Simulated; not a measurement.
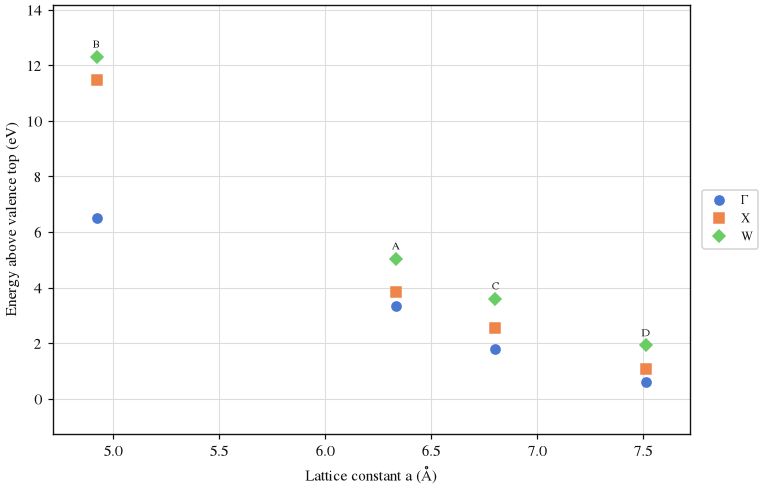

Lowest conduction level at each named k point, counted from the valence-band top at X, for four fluorite-type crystals against the lattice constant, each in a cell relaxed with r2SCAN. All by the program with PBE, without spin-orbit coupling, no moments; potentials: built-in PAW set.

### Which letter is which compound? They are MgF$_{2}$, MgCl$_{2}$, MgBr$_{2}$ and MgI$_{2}$.

A is MgCl$_{2}$; B is MgF$_{2}$; C is MgBr$_{2}$; D is MgI$_{2}$.

### How does the value at Γ change from F to I?

MgF$_{2}$ 6.50, MgCl$_{2}$ 3.33, MgBr$_{2}$ 1.78 and MgI$_{2}$ 0.61 eV: it falls at each step to the heavier element.

### With the valence top at X, which of these have their lowest conduction level there too?

Not one of them; MgF$_{2}$ has it at Γ, MgCl$_{2}$ has it at Γ, MgBr$_{2}$ has it at Γ and MgI$_{2}$ has it at Γ.

| compound | a (Å) | k mesh | Γ (eV) | X (eV) | W (eV) |
| --- | --- | --- | --- | --- | --- |
| MgF$_{2}$ | 4.923 | 10×10×10 | 6.50 | 11.47 | 12.30 |
| MgCl$_{2}$ | 6.333 | 8×8×8 | 3.33 | 3.83 | 5.04 |
| MgBr$_{2}$ | 6.803 | 6×6×6 | 1.78 | 2.55 | 3.60 |
| MgI$_{2}$ | 7.511 | 6×6×6 | 0.61 | 1.08 | 1.92 |

LDA, GGA and most meta-GGA functionals understate gaps. Spin-orbit coupling is left out, which matters for I and Br. The usual form of MgF2 is rutile. The usual form of MgCl2 is layered (CdCl2-type). The usual form of MgBr2 is the layered CdI2 type. The usual form of MgI2 is the layered CdI2 type.

Wall-clock times with 3 atoms in the input: PBE band structure, 1.4 s on 2 threads; PBE single point (3 runs), 0.58 to 6.3 s each on 2 to 4 threads. They ran on Arm Neoverse V1 or Arm Neoverse V2 (where recorded). Launch command of the longest: `dft run input.yaml --threads 2 --pin off --max-ram 2211MiB --backend cpu --events-out ev --progress --plain --runs-dir out`. This isn't a like-for-like benchmark. Some hosts were shared, and the program was a development build.
